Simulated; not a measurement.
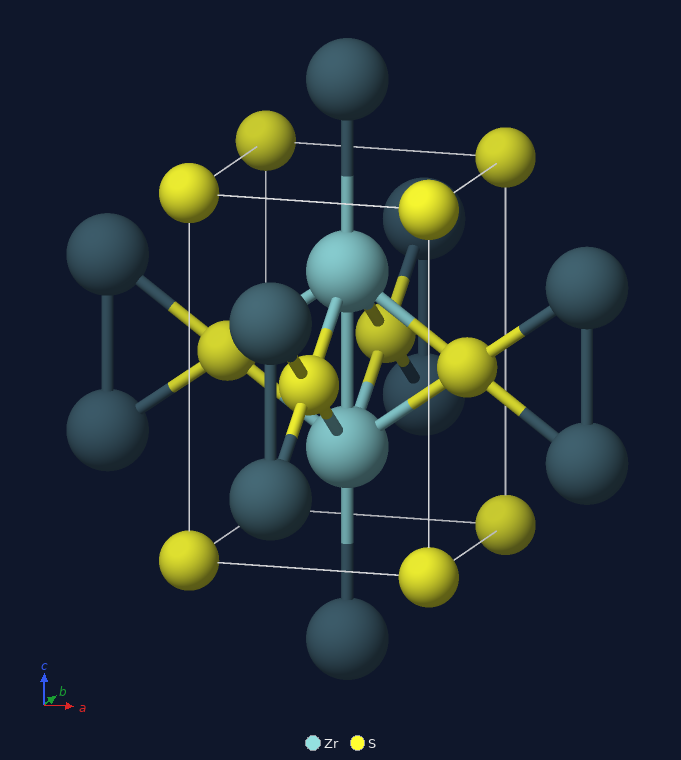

The image is a ball-and-stick drawing of a crystal, viewed slightly off an axis. The frame is the conventional unit cell; atoms at its boundary are shown with their periodic copies. Atoms outside the box are added where they are bonded to one inside, in fainter colours. Cell: a = 4.11 Å, b = 4.11 Å, c = 6.16 Å, α = 90.00°, β = 90.00°, γ = 90.00°.

The structure comes from a random cell made by a generator, so it need not be a real form of the compound. Earlier steps of the study may have refined or changed the cell and positions. An electronic-structure calculation with the program was run on it.

Notes on the structure:

Answer. The material is Zr₂S₃. Symmetry: P4/mmm (No. 123), primitive tetragonal lattice. Cell content 2 Zr, 3 S; Z = 1. Numbers of bonded neighbours, as drawn: Zr 6 and S 0 to 4 (mean 2.7).

Run with DFT PBE, scalar-relativistic, plane waves, PAW and these settings: plane-wave cutoff 420 eV, k-point mesh 10×10×6, Gaussian smearing of 0.1 eV, no spin polarisation.

What is the band gap, if any?

Answer. No gap: in this calculation bands cross the Fermi level.

How charged are the atoms, by the Bader scheme?

Answer. Zr +1.62 e; S -1.18 to -1.02 e.

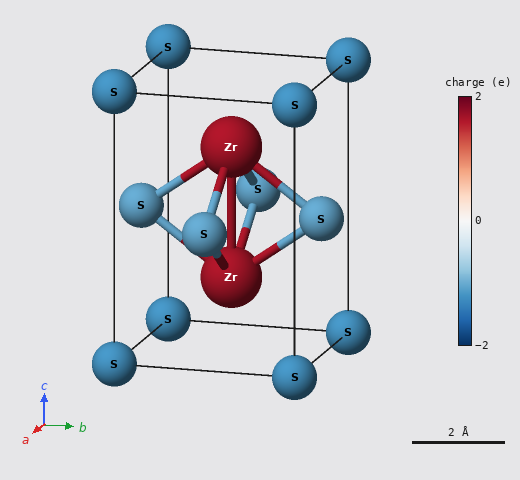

The atoms coloured by those charges. The run's cell of 5 atoms is drawn.

Can this geometry be taken as optimised?

Answer. Yes. All forces vanish to within 0.01 eV/Å. The pressure is 0.0 GPa, close to zero.

Timing: the PBE single point behind this (5 atoms in its input) needed 71 s of wall time on one thread of Arm Neoverse V1, with a peak memory of 0.56 GiB. Command: `dft run input.yaml --threads 1 --pin off --max-ram 2048MiB --backend cpu --events-out ev --progress --plain --runs-dir out`. The host was shared, and the program was a development build.
